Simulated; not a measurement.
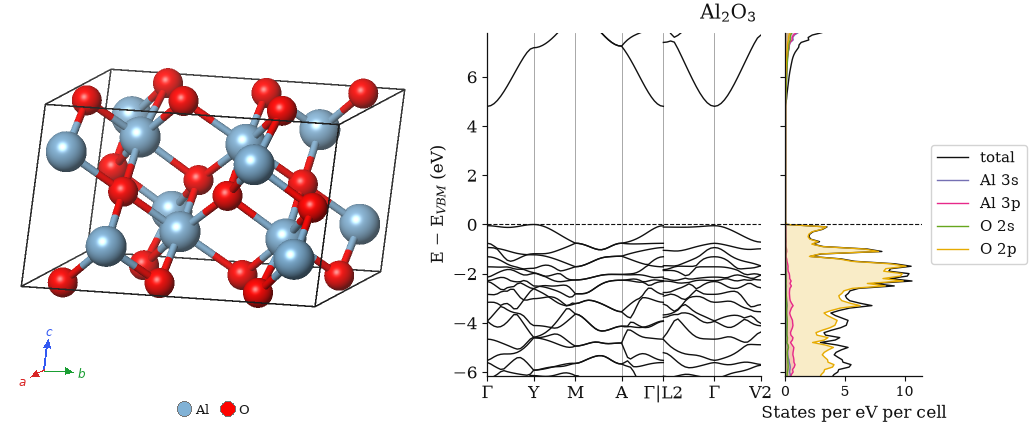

Band structure and density of states, beside the structure. Energies are counted from the top of the valence band. The partial curves are projected on Löwdin-orthogonalised atomic shells.

The material is Al2O3, space group C2/c (No. 15), 10 atoms in the cell; a = 4.80 Å, b = 4.80 Å, c = 4.87 Å, α = 101.60°, β = 101.60°, γ = 116.25°.

DFT PBE, scalar-relativistic, plane waves, PAW, no spin polarisation, 6×6×6 k mesh, 420 eV cutoff, Gaussian smearing of 0.02 eV.

Read off the fundamental gap and say whether it is direct.

Answer. The material is gapped. The gap along this path is 4.80 eV, from the valence-band top at Y to the conduction-band bottom at Γ; the smallest direct gap, at Γ, is only slightly larger at 4.85 eV.

Which states form the top of the valence band?

Answer. By projected weight, the top eV of the valence band is O 2p almost alone.

How many bands meet at the valence-band top?

Answer. The top valence level at Y is a single band, not degenerate (spin aside).

What are the direct gaps at A, Y and Γ?

Answer. The direct gaps are 8.01 eV at A, 7.19 eV at Y and 4.85 eV at Γ.

The structure is an invented one, so it need not be a known or stable phase.

The PBE single point behind this (10 atoms in its input) took 2.3 min (wall time) on one thread of Intel Xeon Platinum 8488C (Sapphire Rapids), with a peak memory of 0.77 GiB. Launch command: `dft run input.yaml --threads 1 --pin off --max-ram 2560MiB --backend cpu --events-out ev --progress --plain --runs-dir out`. The host was shared, and the program was a development build.
